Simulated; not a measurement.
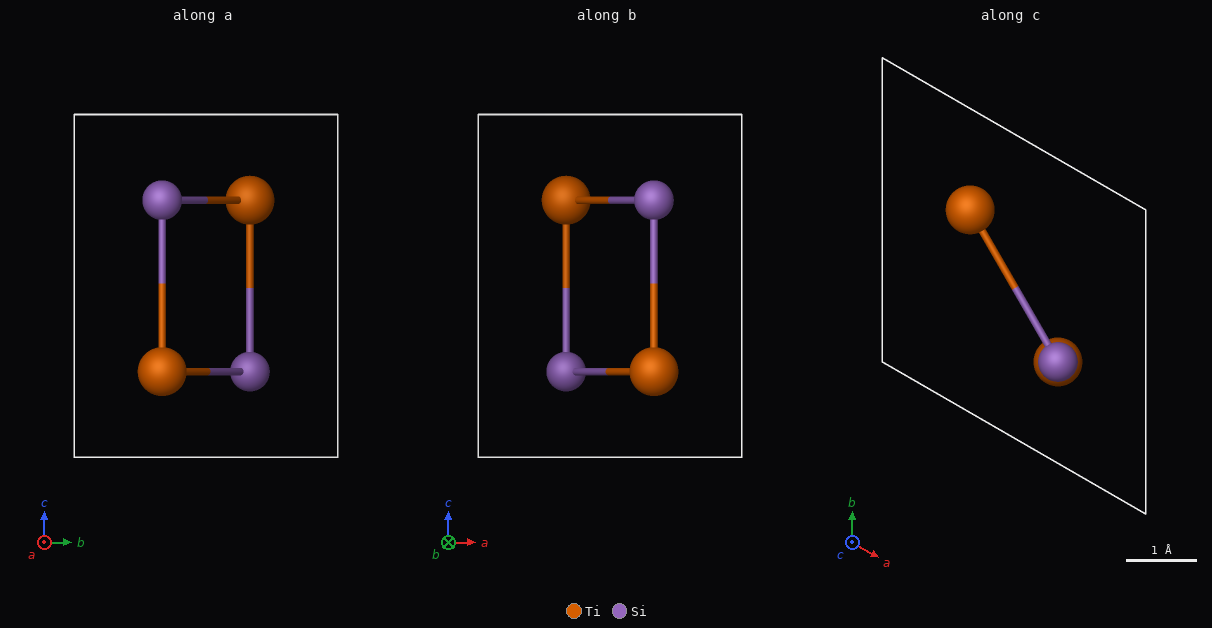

Crystal structure, ball-and-stick style, seen along the a axis, along the b axis and along the c axis. Thin lines show the conventional unit cell, with boundary atoms drawn in all their periodic places.

Lattice parameters: a = 4.3943 Å, b = 4.3943 Å, c = 4.9529 Å, α = 90.000°, β = 90.000°, γ = 120.000°.

Q: Write down what is shown as a CIF in P1 with every atom of the cell.

A:
```cif
data_structure
_symmetry_space_group_name_H-M 'P 1'
_symmetry_Int_Tables_number 1
_cell_length_a 4.3943
_cell_length_b 4.3943
_cell_length_c 4.9529
_cell_angle_alpha 90.000
_cell_angle_beta 90.000
_cell_angle_gamma 120.000
_cell_volume 82.83
loop_
_atom_site_label
_atom_site_type_symbol
_atom_site_fract_x
_atom_site_fract_y
_atom_site_fract_z
_atom_site_occupancy
Ti1 Ti 0.3333 0.6667 0.7500 1
Ti2 Ti 0.6667 0.3333 0.2500 1
Si1 Si 0.3333 0.6667 0.2500 1
Si2 Si 0.6667 0.3333 0.7500 1
```

The initial geometry was a structure type filled with these elements by a generator (whether the compound takes this form wasn't checked). What is shown is the relaxed result from DFT PBE, scalar-relativistic, plane waves, PAW.

The PBE cell relaxation behind this (4 atoms in its input) took 54 s of wall time on one thread of Intel Xeon Platinum 8488C (Sapphire Rapids), with a peak memory of 0.51 GiB. Launch command: `dft run input.yaml --threads 1 --pin off --max-ram 2560MiB --backend cpu --events-out ev --progress --plain --runs-dir out`. The host was shared, and the program was a development build.
